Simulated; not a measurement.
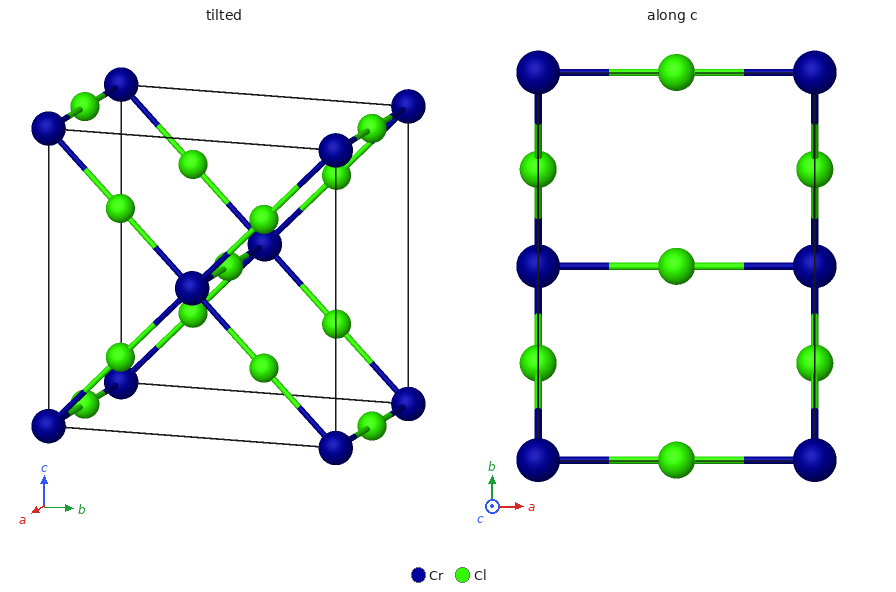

Crystal structure, ball-and-stick style, seen slightly off an axis and along the c axis. The edges of the unit cell are marked.

CrCl₃, a = 4.829 Å, b = 6.768 Å, c = 6.768 Å, α = 90.00°, β = 90.00°, γ = 90.00°. Strictly the space group is P4/mmm (No. 123, within 0.01 Å). It is a distorted form of a primitive cubic structure, space group Pm-3m (No. 221) within 0.25 Å: ReO₃ type. The starting point was a structure type filled with these elements by a generator (whether the compound takes this form wasn't checked). Earlier steps of the study, as a rule a relaxation of our own, may have changed the cell and positions, so they can lie some per cent off the listed ones. It went into a calculation with the program.

This one geometry was computed with an electronic-structure code (DFT, plane waves, PAW) at three levels of theory: PBE+U (U_eff = 6.00 eV on Cr d), PBE+U (U_eff = 3.70 eV on Cr d) and PBE+U (U_eff = 2.00 eV on Cr d).

> Which level gives the highest pressure at this volume, and what does that say about its equilibrium volume?

Highest: PBE+U (U_eff = 6.00 eV on Cr d) (1.4 GPa), which points to the largest equilibrium volume. Lowest, with the smallest volume: PBE+U (U_eff = 2.00 eV on Cr d) (-1.3 GPa). Levels within 0.5 GPa of each other can't be told apart.

> How does the band gap change with the level of theory?

All levels give a metal.

> Collect the results in a table.

| level | cutoff (eV) | k-mesh of the run's cell | gap (eV) | pressure (GPa) | absolute moment (μB/atom) |
| --- | --- | --- | --- | --- | --- |
| PBE+U (U_eff = 6.00 eV on Cr d) | 420 | 6×6×3 | metal | 1.4 | 0.99 |
| PBE+U (U_eff = 3.70 eV on Cr d) | 420 | 6×6×3 | metal | 0.0 | 0.93 |
| PBE+U (U_eff = 2.00 eV on Cr d) | 420 | 6×6×3 | metal | -1.3 | 0.86 |

Gaps are taken on the k-mesh, the band path or extra points of each run.

Time and hardware: 3 timed runs behind this (inputs of 8 atoms) took 25 s to 2.5 min of wall time each, on 2 threads of Arm Neoverse V2. Launch command: `dft run input.yaml --threads 2 --pin off --max-ram 2662MiB --backend cpu --events-out ev --progress --plain --runs-dir out`. The hosts were shared with other jobs. The program was a development build.
